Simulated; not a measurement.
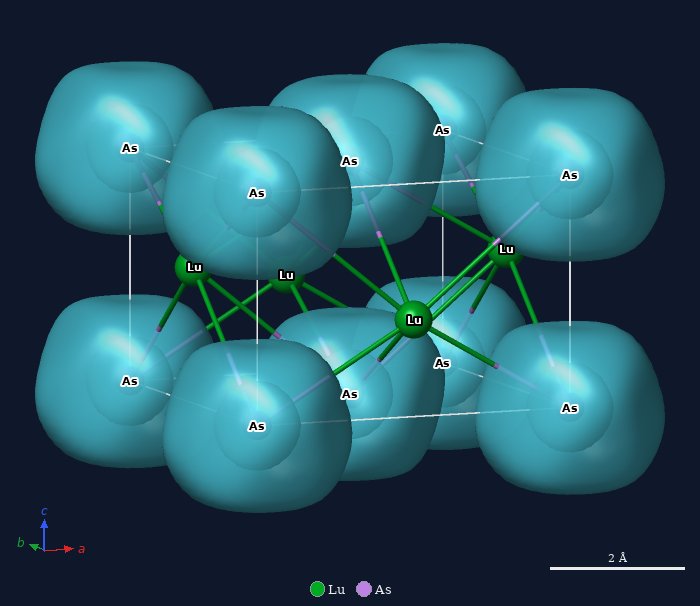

*LuAs. Isosurface of the electron localisation function at 0.55 (cyan), seen slightly off an axis. Core shells and regions of very low density are left out. Sticks mark near contacts.*

Space group P4/nmm; started from the PbO prototype, which need not be the ambient phase; changed on purpose from its base cell (volume × 1.040); computed pressure about −3 GPa in this cell.

Computed with DFT PBE, scalar-relativistic, plane waves, PAW.

Core electrons are frozen (PAW), and the valence fields are smoothed inside the atomic spheres.

Question: Where are the electrons localised?

Answer: The ELF exceeds this value in two regions wrapped around As (the valence shell of each), counted in one cell of 4 atoms. Regions shared between cells count once. Along the contacts the grid gives the following. Lu–As (2.93 Å): the ELF is about 0.35 at the midpoint. Lu–As (3.27 Å): the ELF peaks at about 0.70 in the valence shell of As, 1.2 Å from its nucleus, and drops to about 0.10 between the two atoms.

The PBE fixed-volume relaxation behind this (4 atoms in its input) needed 67 s (wall time) on 2 threads of Arm Neoverse V2, with a peak memory of 0.59 GiB. Command: `dft run input.yaml --threads 2 --pin off --max-ram 2662MiB --backend cpu --events-out ev --progress --plain --runs-dir out`. The host was shared with other jobs. The program was a development build.
